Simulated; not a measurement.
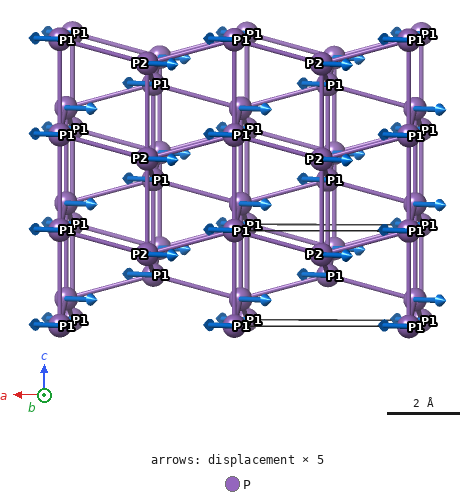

A relaxation of crystalline P (a generated structure, set up in I4_1/amd). The starting structure is drawn; blue arrows show the displacements (the part carried along by the change of the cell is left out), 5 times their true length.

A ball-and-stick model of the conventional cell (2 times the calculation's cell), repeated 2 × 1 × 3 with one cell outlined, seen from a free direction. Lengths and directions refer to the drawn axes.

Phase: beta-Sn type.

Computed with DFT, PBE, plane waves (420 eV) with PAW, scalar-relativistic. (plane-wave cutoff 420 eV; k-point mesh 13 × 13 × 9; occupations fermi dirac; smearing width 0.1 eV; no spin polarisation; cell and atoms relaxed; force threshold 0.01 eV/Å; at most 60 steps)

What happened in the run?

Answer. The largest moves relative to the cell, 0.27 Å, are those of P1 and P2. P2 goes along [−1 1 0]. The drawn cell changes as follows: a = b 4.892 → 5.417 Å (+10.7 %), c 2.671 → 2.613 Å (−2.2 %), α 90.0° → 76.0°, β 90.0° → 76.0°, γ 90.0° → 96.7°; the volume changes by +11.0 %. Among the contacts that change: P1–P2 2.536 → 3.328 Å, P1–P2 (another image) 2.536 → 2.242 Å, P1–P1 2.671 → 2.613 Å. Among the angles between lasting bonds that change: P1–P1–P2 105.3° → 90.0°, P1–P1–P2 74.7° → 90.0°, P2–P1–P2 94.0° → 96.8°. The space group (tolerance 0.01 Å) goes from I4_1/amd (No. 141) to Cmcm (No. 63). The energy falls by 229 meV per atom in 16 accepted moves (19 points after the start). Largest force component: 0.0079 eV/Å at the start, 0.00081 eV/Å at the end. The pressure goes from −4.93 to 0.02 GPa. The line search rejected the trial step at point 10 of the run, counted from 0. The SCF was repeated twice at an unchanged geometry on a basis and grid sized afresh for the cell, which shifted the energy by 8.1 meV per atom at most. The run took 3.7 min on 1 thread of Intel(R) Xeon(R) Platinum 8259CL CPU @ 2.50GHz (Skylake/Cascade Lake), with other jobs on the host, peak memory 0.62 GiB.
